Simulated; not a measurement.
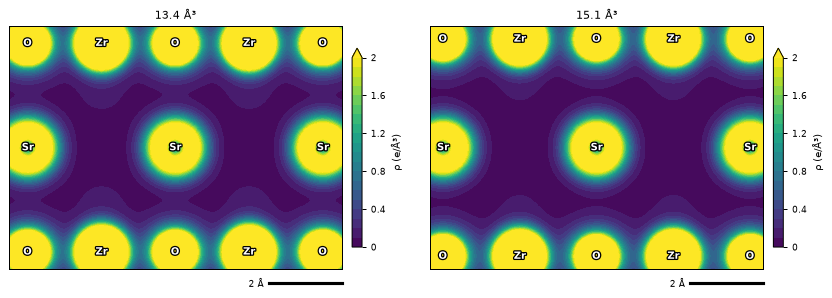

SrZrO3. The valence electron density of cells scaled evenly to different volumes (given per atom above each panel), on the (101̄) plane of each (indices in the axes of the cell below), at one length scale and on one colour scale.

Started from the cubic perovskite prototype, which need not be the ambient phase.

Theory: DFT, r2SCAN, plane waves, PAW.

The density is the valence pseudo-density of a PAW calculation; it isn't the true density close to the nuclei.

The largest cell:

```
Sr Zr O
1.0
     4.23062    0.00000    0.00000
     0.00000    4.23062    0.00000
     0.00000    0.00000    4.23062
Sr Zr O
1 1 3
Direct
  0.00000 0.00000 0.00000
  0.50000 0.50000 0.50000
  0.50000 0.50000 0.00000
  0.50000 0.00000 0.50000
  0.00000 0.50000 0.50000
```

| volume (Å³/atom) | Zr–O contact in the plane (Å) | ρ at its midpoint (e/Å³) | pressure (GPa) | gap on the mesh (eV) | 
| --- | --- | --- | --- | --- |
| 13.43 | 2.032 | 0.784 | 11.4 | 4.05 | 
| 14.70 | 2.095 | ? | ? | ? | 
| 15.14 | 2.115 | 0.642 | −8.7 | 3.75 | 

What values belong in the row with question marks?

Over the known rows ln ρ falls by 2.41 per Å of Zr–O distance (the line through the two), which gives 0.674 e/Å³ at 2.095 Å; the calculation gives 0.673 e/Å³. For the pressure, a straight line in volume between the neighbouring rows gives −3.5 GPa; the calculation gives −4.7, lower because pressure rises ever faster on compression. For the gap on the mesh, a straight line in volume between the neighbouring rows gives 3.83 eV; the calculation gives 3.83.

Timing: 3 timed runs behind this (r2SCAN single point; inputs of 5 atoms) took 2.5 to 2.6 s of wall time each, on 2 threads of AMD EPYC 7R13 (Zen 3). Launch command: `dft run input.yaml --threads 2 --pin off --max-ram 20275MiB --backend cpu --events-out ev --progress --plain --runs-dir out`. The hosts were shared with other jobs. The program was a development build.
